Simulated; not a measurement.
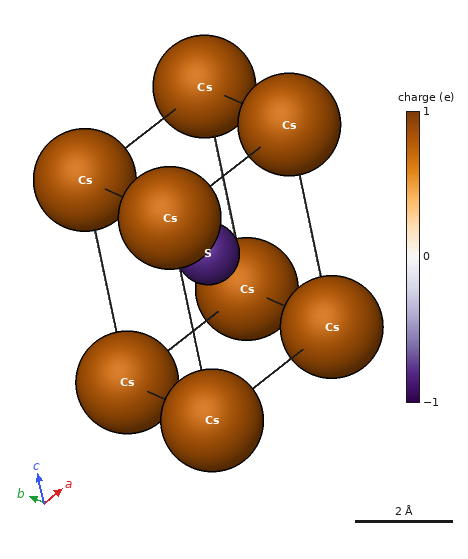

Figure: spheres-only view slightly off an axis. The frame is the simulation cell; atoms at its boundary are shown with their periodic copies. The atoms of this CsS cell are coloured by their Bader charge.

The calculation used an electronic-structure code, DFT, PAW plane waves, r2SCAN, with plane waves to 500 eV, a 9×9×9 sampling of the Brillouin zone, Fermi-Dirac smearing of 0.025 eV, no spin polarisation.

Question: What charges do the elements carry?

Answer: Most positive: Cs; most negative: S. Charges: about Cs +0.8 e; S -0.8 e.

The picture shows a generated cell, made by putting these elements into a known structure type (the compound may or may not exist in this form); the geometry isn't optimised. It went into a calculation with the program.

At this level of theory the cell isn't at rest (compressed, at 7 GPa), so its distances can differ from those at equilibrium, the more so the softer the solid.

The run behind this (2 atoms in its input) took 16 s of wall time on one thread (processor not recorded). The program was a development build.
